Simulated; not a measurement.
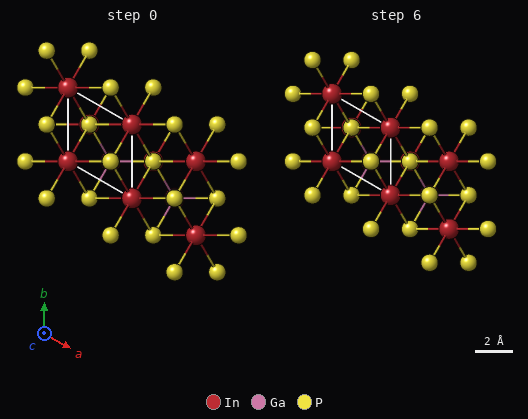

The structure of a crystal of InGaP2 (built on the LiGaO2-166 type type) before (left) and after (right) a relaxation, at one scale.

A ball-and-stick model of the conventional cell (3 times the calculation's cell), repeated 2 × 1 × 1 with one cell outlined, seen along the c axis. Lengths and directions refer to the drawn axes.

These are results of an electronic-structure code, DFT, PBEsol, plane waves, PAW, not measurements.

Input
```yaml
crystal:
  lattice:
    - [2.01942009, 1.16591273, 6.68669248]
    - [-2.01942009, 1.16591273, 6.68669248]
    - [0.0, -2.33182546, 6.68669248]
  atoms:
    - { symbol: In, position: [0.0, 0.0, 0.0] }
    - { symbol: Ga, position: [0.5, 0.5, 0.5] }
    - { symbol: P, position: [0.758523, 0.758523, 0.758523] }
    - { symbol: P, position: [0.241477, 0.241477, 0.241477] }
kpoints:
  mp_grid: { grid: [6, 6, 6] }
hamiltonian:
  xc: pbesol
scf:
  occupations: { method: fermi_dirac, width: 0.03 }
relax:
  f_tol: 0.01
  cell: {}
  max_steps: 120
output:
  write_density: true
  write_potential: true
  elf: true
  volumetric_format: npy
```

Command:
```bash
dft run input.yaml --threads 2 --pin off --max-ram 2211MiB --backend cpu --events-out ev --progress --plain --runs-dir out
```

**Summarise the run.**

The energy falls by 1.049 eV per cell of the calculation in 5 accepted moves (6 points after the start). Largest force component: 0.0012 eV/Å at the start, 0.0022 eV/Å at the end. The pressure goes from −12.44 to −0.02 GPa. At 1 point the geometry stayed and the basis and grid were re-selected for the new cell (energy shift of 3.2 meV per cell of the calculation at most each time). The largest moves relative to the cell, 0.014 Å, are those of P3 and P4. P4 goes along +c. Ga and In stay in place. Cell: a = b 4.039 → 3.696 Å (−8.5 %), c 20.060 → 18.621 Å (−7.2 %). Volume −22.3 %. Some distances before and after: In1–P3 2.972 → 2.726 Å, Ga2–P3 2.773 → 2.556 Å. The space group stays R-3m (No. 166).

Time and hardware: the PBEsol relaxation behind this (4 atoms in its input) needed 15 s (wall time) on 2 threads of Arm Neoverse V2, with a peak memory of 0.38 GiB. The host was shared with other jobs. The program was a development build.
